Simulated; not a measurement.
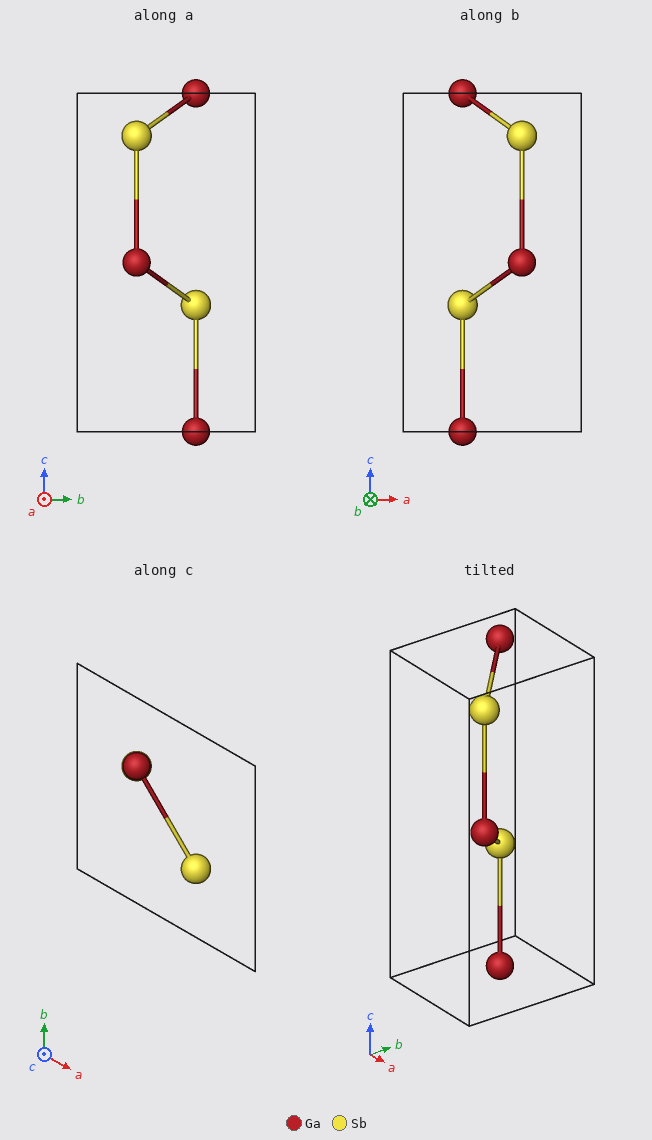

Crystal structure, ball-and-stick style, seen along the a axis, along the b axis, along the c axis and slightly off an axis. Atoms at the boundary of the conventional unit cell (the box) are drawn once for each face, edge or corner they touch.

Lattice parameters: a = 4.367 Å, b = 4.367 Å, c = 7.191 Å, α = 90.00°, β = 90.00°, γ = 120.00°. Put a along x and b in the xy plane.

**Record the structure as a POSCAR file.**

```
Ga Sb
1.0
     4.367    0.000    0.000
    -2.183    3.782    0.000
     0.000    0.000    7.191
Ga Sb
2 2
Direct
  0.3333 0.6667 0.0004
  0.6667 0.3333 0.5004
  0.3333 0.6667 0.3746
  0.6667 0.3333 0.8746
```

The cell started as a structure type filled with these elements by a generator (whether the compound takes this form wasn't checked). The cell was then strained or its atoms displaced on purpose. It was run through an electronic-structure code as a DFT input.

Time and hardware: the r2SCAN single point behind this (4 atoms in its input) took 18 s of wall time on 2 threads of AMD EPYC 7R13 (Zen 3), with a peak memory of 0.8 GiB. The host was shared, and the program was a development build.
